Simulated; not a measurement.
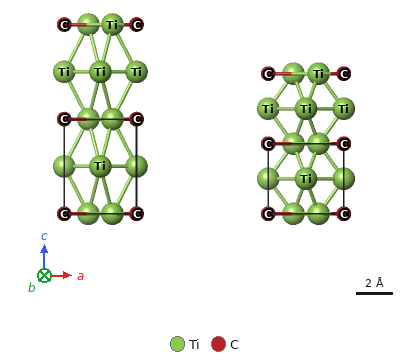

Two geometries of a crystal of Ti5C (a generated structure, set up in P6/mmm) (coarse preliminary run), drawn at one scale. One is the start of a relaxation, the other its converged end. A ball-and-stick model of the cell of the calculation, repeated 1 × 1 × 2 with one cell outlined, seen along the b axis.

Theory: DFT PBE, scalar-relativistic, plane waves, PAW. (plane-wave cutoff 420 eV; k-point mesh 6 × 6 × 4; occupations gaussian; smearing width 0.1 eV; no spin polarisation; cell and atoms relaxed; force threshold 0.04 eV/Å; at most 70 steps)

### Which one is relaxed?

The left one is the relaxed one. No atom moves by more than 0.005 Å relative to the cell. The volume changes by +23.7 %, with a = b 4.913 → 4.702 Å (−4.3 %), c 3.945 → 5.329 Å (+35.1 %). Some distances before and after: Ti–Ti 2.429 → 2.990 Å, C–Ti 2.837 → 2.715 Å, Ti–Ti 2.837 → 2.715 Å, Ti–Ti 2.456 → 2.351 Å. The space group stays P6/mmm (No. 191). The energy falls by 418 meV per atom in 11 accepted moves (14 points after the start). All forces vanish by symmetry, so only the cell relaxes. The pressure goes from 24.11 to −0.11 GPa. The line search rejected the trial step at point 7 of the run, counted from 0. The SCF was repeated twice at an unchanged geometry on a basis and grid sized afresh for the cell, which shifted the energy by 48.2 meV per atom at most. The run took 2.8 min on 1 thread of Intel(R) Xeon(R) Processor @ 2.50GHz (Skylake/Cascade Lake) (shared host), peak memory 0.42 GiB.

Limits of the set-up: the k-point mesh may be coarse for a cell with partly filled bands.
